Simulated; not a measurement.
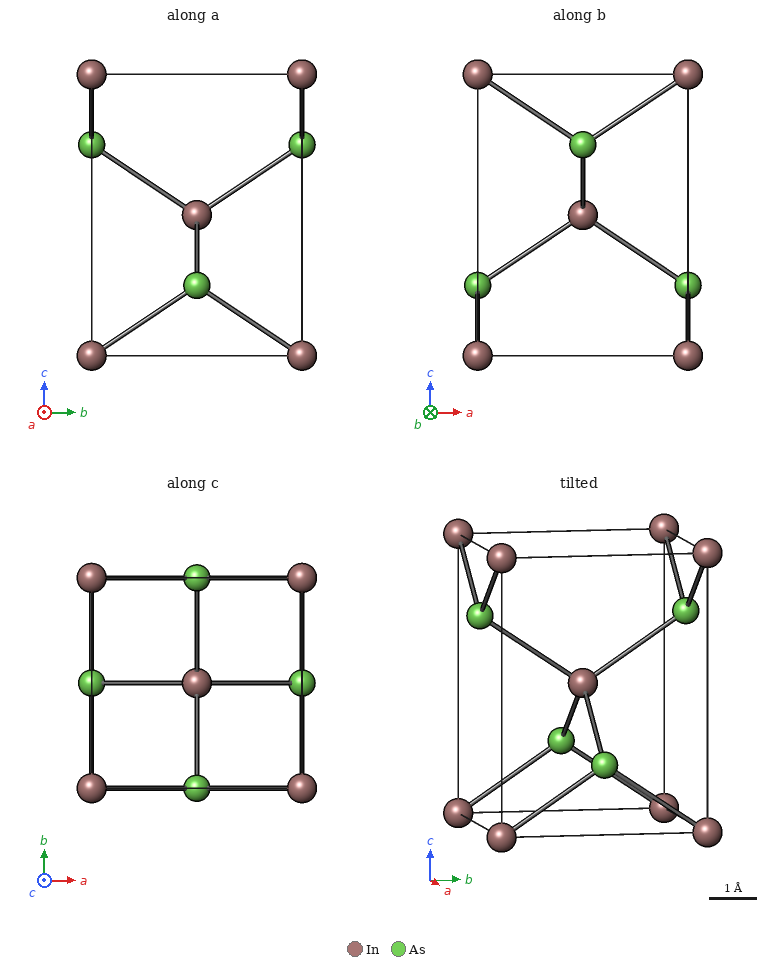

The crystal in a ball-and-stick representation, seen along the a axis, along the b axis, along the c axis and slightly off an axis. The lines enclose the conventional unit cell; boundary atoms appear with their images.

Lattice parameters: a = 4.5691 Å, b = 4.5691 Å, c = 6.1092 Å, α = 90.000°, β = 90.000°, γ = 90.000°.

Put the structure into a CIF with its space group and independent sites.

```cif
data_structure
_symmetry_space_group_name_H-M 'I -4 m 2'
_symmetry_Int_Tables_number 119
_cell_length_a 4.5691
_cell_length_b 4.5691
_cell_length_c 6.1092
_cell_angle_alpha 90.000
_cell_angle_beta 90.000
_cell_angle_gamma 90.000
_cell_volume 127.54
loop_
_atom_site_label
_atom_site_type_symbol
_atom_site_symmetry_multiplicity
_atom_site_Wyckoff_symbol
_atom_site_fract_x
_atom_site_fract_y
_atom_site_fract_z
_atom_site_occupancy
In1 In 2 a 0.0000 0.0000 0.0000 1
As1 As 2 c 0.5000 0.0000 0.7500 1
```

The structure was taken from a structure type filled with these elements by a generator (whether the compound takes this form wasn't checked). The cell was then strained or its atoms displaced on purpose. The program was used for an electronic-structure calculation on it.

The PBE single point behind this (2 atoms in its input) took 2.1 s (wall time) on 4 threads (processor not recorded). Command: `dft run input.yaml --threads 4 --pin off --max-ram 3686MiB --backend cpu --events-out ev --progress --plain --runs-dir out`. The program was a development build.
